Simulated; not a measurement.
# SnO (Pm-3m): single point with PBE

Aim: the single point of SnO with PBE.

Program: an electronic-structure code. These are calculated values, not measurements. Logs are shortened: lines on timing, memory, paths and dates and some standing lists are left out, and cuts for length are marked.

## (1) The structure

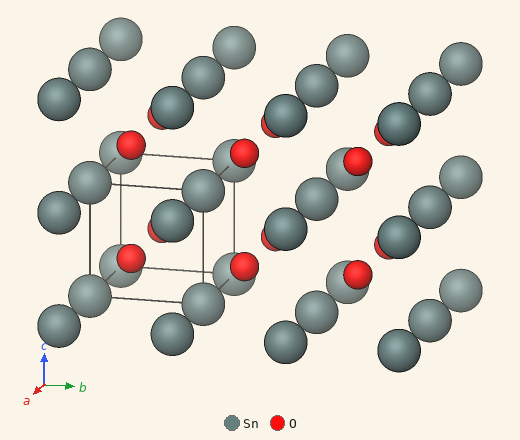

The structure, seen slightly off an axis (tin teal, oxygen red).

The cell was built by a generator and needn't be a form met in nature.

## (2) Single point, PBE

File input.yaml:

```yaml
crystal:
  lattice:
    - [3.13193, 0.0, 0.0]
    - [0.0, 3.13193, 0.0]
    - [0.0, 0.0, 3.13193]
  atoms:
    - { symbol: Sn, position: [0.0, 0.0, 0.0] }
    - { symbol: O, position: [0.5, 0.5, 0.5] }
kpoints:
  mp_grid: { grid: [5, 5, 5] }
scf:
  occupations: { method: fermi_dirac, width: 0.03 }
hamiltonian:
  xc: pbe
  pseudopotentials: { kind: all_electron, lapw: { basis_error: 0.002 } }
output:
  forces: true
  stress: true
  eigenvalues: true
```

Potentials or basis: all-electron LAPW, scalar-relativistic.

On the command line:

```sh
$ dft run input.yaml --threads 1 --pin off --max-ram 3072MiB --backend cpu --events-out ev --progress --plain --runs-dir out
```

Standard output:

```text
Warning: RAYON_NUM_THREADS=1 ignored (pool sized by the plan → 1); use --threads N
LAPW: plane waves up to 7.336 Å⁻¹, error target 2.0e-3 eV per atom; small_component_spin mean_spin; O in spheres of 1.229 Å, 6 of its electrons in bands, Dirac shells []; Sn in spheres of 1.483 Å, 22 of its electrons in bands, Dirac shells [] (how accurate: hamiltonian.pseudopotentials.lapw.basis_error, Limitations)
Engine: dft, aarch64-unknown-linux-gnu
Pseudopotentials: kind: all_electron
Pseudopotential: Sn, LAPW, valence charge 22, lapw/all_electron/scalar/gaussian/Sn, Koelling and Harmon's equation, gaussian nucleus
Pseudopotential: O, LAPW, valence charge 6, lapw/all_electron/scalar/gaussian/O, Koelling and Harmon's equation, gaussian nucleus
Functional definition: PBE
  parameter kappa = 0.804
  parameter beta = 0.06672455060314922
  exchange = pbe_x(kappa = kappa, mu = beta*pi^2/3)
  correlation = pbe_c(beta = beta)
Crystal: 2 atoms, lattice volume = 30.721 Å³
Basis set: ecut = 205.05432832489652 eV, 203 PW (Γ), exchange–correlation at level 2
Bands: 18, of which v1, the nominal top of the filled ones, is band 14 counted from 1 (13 counted from 0)
Symmetry: 48 space group operations
Space group: Pm-3m (ITA 221), of the structure as read, at distance tolerance 3.1e-5 Å
k-points: 10 of 125
Non-local potential: Sn, projectors of the file, none
Non-local potential: O, projectors of the file, none
Initial density: superposition of atomic densities (chi_scale 0.1, normalization cell, long waves kept (reshape's long-wave potential 0.00 eV rms))
Initial wavefunctions: plane waves of lowest kinetic energy (no species holds an atomic orbital)
Functional: x = pbe(κ = 0.804, μ = 0.2195149727645171), c = pbe(β = 0.06672455060314922)
iter 1 solved again at ethr=1.10e-2 eV; its pass at ethr=1.00e-1 eV (dr2=3.07e0 eV) is discarded
SCF iter   1: F=—  HF=-170138.310602 eV  |F-HF|=—  |Δ(HF+E_count)|=         —  Δρ=7.65e-2  dr2=3.07e0  ethr=1.10e-2  ⟨swp⟩=2.0  Hψ=1172  notcnv=0
preconditioner: auto → none  [insulator: Δε(μ)=2.356 eV  Ē_g=19.939 eV  σ=0.030 eV  W_gap=1.00  n_scr=6 (ndim 8)  ℏωp=30.0 eV  f_vac=0.000  D(μ)=0.00/eV (n_scr^D=0)  ε∞_Penn≈3.3]
SCF iter   2: F=—  HF=-170138.757569 eV  |F-HF|=—  |Δ(HF+E_count)|=   4.47e-1  Δρ=7.84e-2  dr2=3.16e0  ethr=1.10e-2  ⟨swp⟩=3.0  Hψ=609  notcnv=0
iter 3 solved again at ethr=5.15e-5 eV; its pass at ethr=1.10e-2 eV (dr2=1.44e-2 eV) is discarded
SCF iter   3: F=—  HF=-170136.387184 eV  |F-HF|=—  |Δ(HF+E_count)|=    2.37e0  Δρ=5.61e-3  dr2=1.45e-2  ethr=5.15e-5  ⟨swp⟩=2.5  Hψ=930  notcnv=0
SCF iter   4: F=—  HF=-170136.342595 eV  |F-HF|=—  |Δ(HF+E_count)|=   4.46e-2  Δρ=5.21e-3  dr2=1.59e-2  ethr=5.15e-5  ⟨swp⟩=3.0  Hψ=583  notcnv=0
SCF iter   5: F=—  HF=-170136.335621 eV  |F-HF|=—  |Δ(HF+E_count)|=   6.97e-3  Δρ=1.90e-3  dr2=2.09e-3  ethr=5.15e-5  ⟨swp⟩=2.0  Hψ=539  notcnv=0
SCF iter   6: F=—  HF=-170136.334662 eV  |F-HF|=—  |Δ(HF+E_count)|=   9.58e-4  Δρ=1.87e-4  dr2=7.19e-6  ethr=7.47e-6  ⟨swp⟩=2.0  Hψ=527  notcnv=0
SCF iter   7: F=—  HF=-170136.334668 eV  |F-HF|=—  |Δ(HF+E_count)|=   5.85e-6  Δρ=7.87e-5  dr2=3.48e-6  ethr=2.57e-8  ⟨swp⟩=2.9  Hψ=552  notcnv=0
SCF iter   8: F=-170136.334667 eV  HF=-170136.334667 eV  |F-HF|=7.11e-8  |Δ(HF+E_count)|=   9.50e-7  Δρ=1.11e-5  dr2=6.90e-8  ethr=1.24e-8  ⟨swp⟩=2.0  Hψ=524  notcnv=0
SCF 1 converged in 8 iterations: F = -170136.334667 eV  dr2 = 6.90e-8
SCF converged after 8 iterations
Free energy (F): -170136.334667 eV
Harris-Foulkes:  -170136.334667 eV  (|F-HF|=7.11e-8)
Internal energy: -170136.334667 eV  (E = F + TS)
E sigma→0 (E₀):  -170136.334667 eV
Fermi energy:    14.054514 eV
--- Per-component energies (eV) ---
  E_band       = -660.702898
  E_kinetic    = 178827.219255
  E_xc         = -4729.008204
  E_electrostatic = -344234.545719  (all electrons and nuclei)
  E_smearing   = -0.000000  (= −TS)
  E_closure    = 0.000000  (closes the sum)
  E_atoms      = -170126.513849  (free atoms, spherical and without spin; not in F)
  Σ components = -170136.334667   (vs F -170136.334667, Δ=0.00e0)
  Basis errors (estimates in eV, not in F): energy 5.1e-4 per atom: plane waves 4.7e-4 (2.4e-4 summed), levels above the bands 1.8e-115, relativity 5.7e-8, radial functions 3.1e-5, core shells 3.5e-8; eigenvalues (radial functions only) 1.8e-4; not estimated: angular momenta, meshes, grids; target (lapw.basis_error) 2.0e-3; muffin-tin radii O 1.229 Å, Sn 1.483 Å
--- Forces (eV/Å), atoms counted from 1 ---
  atom   1  Sn    -0.00000000    -0.00000000     0.00000000
  atom   2  O      0.00000000     0.00000000     0.00000000
  max |Σ_I F_I| component: 5.37e-31 eV/Å
--- Stress (GPa, compression-positive) ---
        0.198055      -0.000000       0.000000
       -0.000000       0.198055      -0.000000
        0.000000      -0.000000       0.198055
  P = ⅓ Tr σ = 0.1981 GPa (1.981 kbar)
--- Band table (eV; the first three rows and the last of 10) ---
  k-point 0: bands = ["-115.6180", "-71.4048", "-71.4048", "-71.4048", "-7.8732", "-7.8732", "-7.5256", "-7.5256", "-7.5256", "-4.0008", "6.4004", "11.4560", "11.4560", "11.4560", "21.8106", "21.8106", "21.8106", "21.8985"]
  k-point 1: bands = ["-115.6180", "-71.4065", "-71.4047", "-71.4047", "-7.8680", "-7.7864", "-7.5557", "-7.5557", "-7.5231", "-3.7873", "5.9806", "11.5978", "11.6934", "11.6934", "18.1253", "21.5799", "21.5799", "22.3767"]
  k-point 2: bands = ["-115.6178", "-71.4093", "-71.4045", "-71.4045", "-7.8595", "-7.6457", "-7.6037", "-7.6037", "-7.5191", "-3.3986", "5.2319", "12.1141", "12.1141", "12.4149", "15.0413", "21.0770", "21.0770", "23.8344"]
  k-point 9: bands = ["-115.6175", "-71.4087", "-71.4087", "-71.4087", "-7.7099", "-7.6928", "-7.6928", "-7.4937", "-7.4937", "-2.7115", "9.1078", "10.4799", "10.4799", "11.9542", "14.6900", "14.6900", "16.7837", "25.6420"]
```

It took 1.9 s on 1 thread of Arm Neoverse V2, shared host; peak memory 0.22 GiB.

Results:

| Property | Result |
| --- | --- |
| Free energy | -170136.3347 eV |
| Pressure | 0.2 GPa |
| Band gap on the k mesh | 1.26 eV, indirect (least direct gap 1.81 eV) |

Caveat: spin-orbit coupling is left out, which moves the levels of the heavy elements; an odd mesh through Γ misses points on the zone boundary, where band edges often lie.
